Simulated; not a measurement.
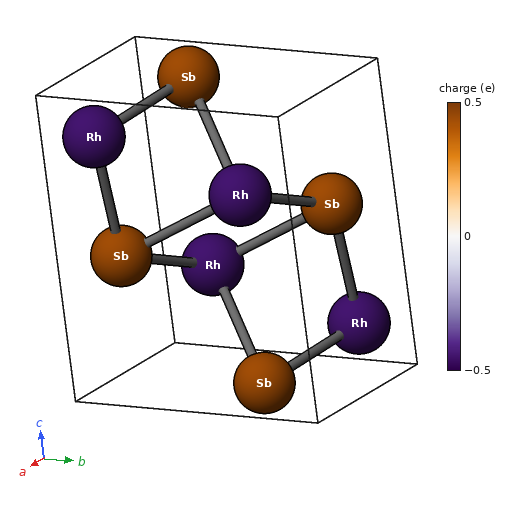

Shown here is a ball-and-stick view of the crystal, taken slightly off an axis. Lines trace the edges of the simulation cell. The atoms of this SbRh cell are coloured by their Bader charge.

Computational set-up: DFT, PAW plane waves, PBE, 420 eV cutoff, a 4×4×4 sampling of the Brillouin zone, Fermi-Dirac smearing of 0.1 eV, no spin polarisation.

Describe the charge distribution among the elements.

Answer. Most positive: Sb; most negative: Rh. Charges: about Sb +0.4 e; Rh -0.4 e.

The initial geometry was a generated cell, made by putting these elements into a known structure type (the compound may or may not exist in this form). The geometry is the end of a relaxation with DFT, PAW plane waves, PBE.

Timing: the run behind this (8 atoms in its input) needed 3.3 min of wall time on 2 threads of Arm Neoverse V2. The host was shared with other jobs. The program was a development build.
